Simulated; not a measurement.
Run report: Ge13Si3, single-point calculation (part 2 of 2)

Ge13Si3 (Cm, 16 atoms in the cell); DFT HSE06, scalar-relativistic, plane waves, PAW, no spin polarisation; cutoff 420 eV, 3×3×3 k-mesh, Gaussian smearing of 0.01 eV. The structure was built on a prototype by a generator; it need not be a known phase.

Geometry of the input (Å; fractional positions):
```
0.0011  5.6223  -5.6224
5.6234  5.6234  0.0000
5.6234  0.0001  -5.6234
Si 0.5000  0.0001  0.4998
Si 0.5042  0.4986  0.4986
Ge -0.0015  0.0045  0.4984
Ge -0.0015  0.4985  0.4984
Ge 0.4999  0.0001  0.0001
Ge 0.4999  0.4999  0.0001
Ge -0.0001  0.0000  0.0001
Ge -0.0015  0.4985  0.0045
Ge 0.3780  0.3720  0.3780
Ge 0.3780  0.8720  0.3780
Si 0.8707  0.3764  0.3766
Ge 0.8705  0.8764  0.3767
Ge 0.3766  0.3765  0.8704
Ge 0.3767  0.8765  0.8704
Ge 0.8750  0.3752  0.8748
Ge 0.8750  0.8750  0.8748
```

## Output, continued
```
  k-point 0: bands = ["-20.0447", "-20.0401", "-20.0362", "-20.0298", "-20.0290", "-20.0280", "-20.0249", "-20.0192", "-20.0130", "-20.0088", "-20.0059", "-19.9965", "-19.9839", "-19.9765", "-19.9731", "-19.9617", "-19.9567", "-19.9559", "-19.9486", "-19.9451", "-19.9312", "-19.9306", "-19.9285", "-19.9231", "-19.9188", "-19.9043", "-19.8980", "-19.8906", "-19.8888", "-19.8760", "-19.8692", "-19.8654", "-19.8638", "-19.8627", "-19.8557", "-19.8488", "-19.8463", "-19.8368", "-19.8265", "-19.8254", "-19.8167", "-19.8012", "-19.8009", "-19.7912", "-19.7882", "-19.7841", "-19.7831", "-19.7813", "-19.7787", "-19.7782", "-19.7751", "-19.7578", "-19.7455", "-19.7446", "-19.7414", "-19.7412", "-19.7251", "-19.7223", "-19.7189", "-19.7175", "-19.7058", "-19.7034", "-19.6959", "-19.6953", "-19.6893", "-6.0845", "-3.8197", "-3.7804", "-3.6771", "-3.5831", "-1.8244", "-1.8220", "-1.7984", "-1.6551", "-1.6082", "-1.4924", "-0.4833", "-0.4202", "-0.2901", "-0.1458", "4.4356", "4.4709", "4.4821", "4.5050", "4.5242", "4.5529", "6.1672", "6.2508", "6.2621", "6.3130", "6.3266", "6.3954", "6.4144", "6.4802", "7.8084", "7.8219", "7.8260", "8.6397", "8.7228", "8.8304", "8.9400", "8.9435", "9.0131", "9.0471", "9.0976", "9.2182", "9.3760", "9.4434"]
  k-point 1: bands = ["-20.0487", "-20.0470", "-20.0457", "-20.0341", "-20.0308", "-20.0290", "-20.0290", "-20.0164", "-20.0159", "-20.0115", "-20.0108", "-19.9904", "-19.9802", "-19.9737", "-19.9699", "-19.9596", "-19.9483", "-19.9419", "-19.9397", "-19.9376", "-19.9294", "-19.9243", "-19.9179", "-19.9170", "-19.9118", "-19.9004", "-19.8981", "-19.8901", "-19.8876", "-19.8824", "-19.8712", "-19.8672", "-19.8664", "-19.8624", "-19.8576", "-19.8554", "-19.8544", "-19.8368", "-19.8297", "-19.8199", "-19.8172", "-19.8105", "-19.8052", "-19.8009", "-19.7974", "-19.7945", "-19.7933", "-19.7908", "-19.7775", "-19.7752", "-19.7731", "-19.7548", "-19.7535", "-19.7437", "-19.7393", "-19.7355", "-19.7227", "-19.7207", "-19.7165", "-19.7151", "-19.7011", "-19.6972", "-19.6943", "-19.6929", "-19.6875", "-5.7130", "-4.6467", "-3.6269", "-3.5459", "-3.4201", "-2.9748", "-2.8797", "-2.7120", "-0.4889", "-0.3803", "-0.2603", "-0.2084", "-0.0838", "0.1708", "1.3810", "3.7544", "3.7801", "3.8013", "4.5091", "4.5557", "4.5822", "4.7210", "4.7848", "4.8226", "4.8898", "5.6975", "5.7196", "5.7735", "6.5601", "6.5610", "7.3081", "7.3091", "9.1041", "9.2323", "9.3716", "9.5379", "9.7473", "10.1115", "10.1697", "10.3224", "11.0604", "11.1339", "11.2691"]
  k-point 2: bands = ["-20.0465", "-20.0430", "-20.0394", "-20.0387", "-20.0370", "-20.0289", "-20.0270", "-20.0254", "-20.0191", "-20.0155", "-20.0005", "-19.9912", "-19.9856", "-19.9766", "-19.9711", "-19.9616", "-19.9490", "-19.9449", "-19.9404", "-19.9349", "-19.9272", "-19.9240", "-19.9170", "-19.9104", "-19.9036", "-19.8983", "-19.8937", "-19.8884", "-19.8847", "-19.8793", "-19.8705", "-19.8669", "-19.8653", "-19.8614", "-19.8607", "-19.8521", "-19.8480", "-19.8360", "-19.8321", "-19.8236", "-19.8174", "-19.8145", "-19.8117", "-19.8062", "-19.7988", "-19.7934", "-19.7889", "-19.7864", "-19.7838", "-19.7798", "-19.7703", "-19.7576", "-19.7551", "-19.7523", "-19.7464", "-19.7419", "-19.7214", "-19.7198", "-19.7123", "-19.7094", "-19.7075", "-19.6971", "-19.6938", "-19.6844", "-19.6806", "-5.7091", "-4.6630", "-3.5958", "-3.5008", "-3.4887", "-2.9347", "-2.8337", "-2.7998", "-0.4464", "-0.3716", "-0.3286", "-0.1335", "-0.0099", "0.0264", "1.3997", "3.7685", "3.7739", "3.7912", "4.5265", "4.5462", "4.5769", "4.7273", "4.8099", "4.8488", "4.8545", "5.6741", "5.7217", "5.7360", "6.5924", "6.6105", "7.2861", "7.2960", "9.1003", "9.3082", "9.4167", "9.4281", "9.7432", "10.0753", "10.2054", "10.2346", "11.0853", "11.1729", "11.1991"]
  k-point 9: bands = ["-20.0487", "-20.0476", "-20.0416", "-20.0391", "-20.0351", "-20.0334", "-20.0300", "-20.0259", "-20.0247", "-20.0180", "-20.0021", "-19.9887", "-19.9837", "-19.9770", "-19.9688", "-19.9585", "-19.9456", "-19.9424", "-19.9333", "-19.9293", "-19.9248", "-19.9122", "-19.9111", "-19.9061", "-19.9010", "-19.8988", "-19.8941", "-19.8851", "-19.8752", "-19.8737", "-19.8707", "-19.8676", "-19.8653", "-19.8622", "-19.8563", "-19.8525", "-19.8473", "-19.8422", "-19.8364", "-19.8346", "-19.8270", "-19.8226", "-19.8158", "-19.8090", "-19.8060", "-19.7984", "-19.7972", "-19.7925", "-19.7789", "-19.7734", "-19.7681", "-19.7625", "-19.7623", "-19.7531", "-19.7455", "-19.7416", "-19.7232", "-19.7195", "-19.7130", "-19.7050", "-19.7009", "-19.6923", "-19.6912", "-19.6864", "-19.6743", "-5.1010", "-4.7923", "-4.6685", "-3.7295", "-3.6407", "-2.8151", "-2.7181", "-2.5616", "-0.7063", "-0.5773", "-0.3402", "0.6579", "0.7507", "2.0612", "2.3523", "2.9542", "3.0355", "3.3544", "3.3650", "3.8390", "3.8608", "4.7048", "4.7219", "5.1145", "5.1344", "5.2467", "5.3286", "5.4784", "5.5076", "5.6800", "5.9223", "7.1067", "9.8273", "10.0865", "10.3442", "10.7342", "11.1693", "11.2375", "11.5920", "11.7198", "11.8441", "11.9186", "11.9676"]
```

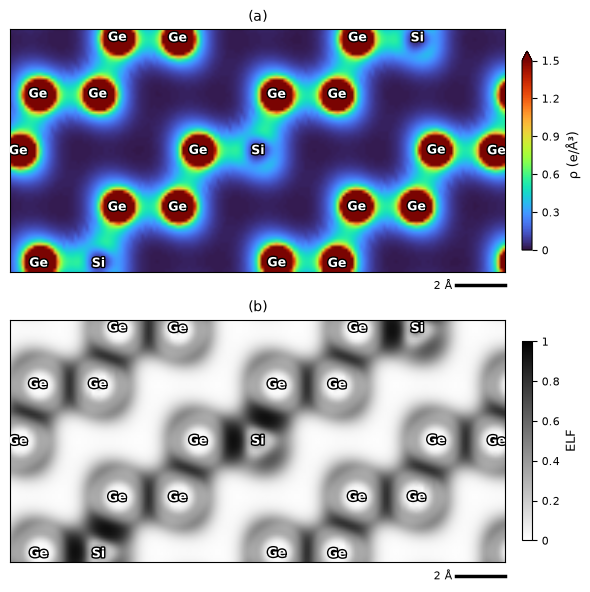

Figure 1. (a) valence electron density; (b) ELF on the (111) plane of the conventional cell. Atoms in the plane: Si and Ge. Si–Ge (2.40 Å): ρ at the midpoint is about 0.55 e/Å³; the ELF peaks at about 0.95 between the atoms, which marks a covalent bond. Away from the nuclei the density in this plane falls to 0.02 e/Å³ at its lowest. The plotted fields are those of the smooth pseudo-waves, so they aren't physical inside the PAW spheres.

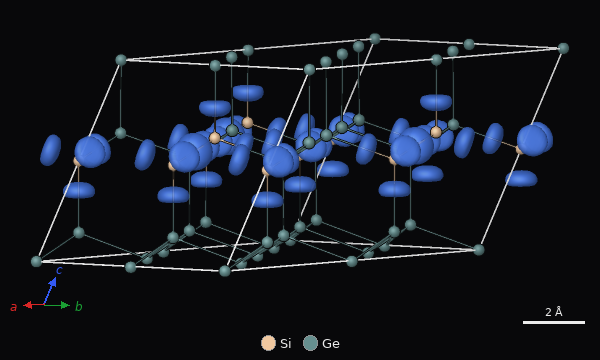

Figure 2. Isosurface of the ELF at 0.85 (blue), seen at an oblique angle. Only the valence region is drawn (cores and ρ < 0.01 e/Å³ removed). Sticks mark near contacts. The outline is the cell set on symmetry axes. Values along some short contacts: Si–Ge (2.40 Å): the ELF peaks at about 0.95 between the atoms, which marks a covalent bond.

## Results in brief

```csv
quantity,value
outcome,converged
space group (tolerance 0.01 Å),Cm (8)
electrons treated,194
free energy,−57754.6067 eV
Fermi energy,8.233 eV
gap on the k-point mesh,0.81 eV
gap on the band path,0.81 eV
wall time,8.9 min (CPU time 33 min)
peak memory,6 GiB
```

Hardware used: 4 threads of Intel Xeon Platinum 8259CL (Skylake/Cascade Lake). The host was shared with other jobs. The program was a development build.
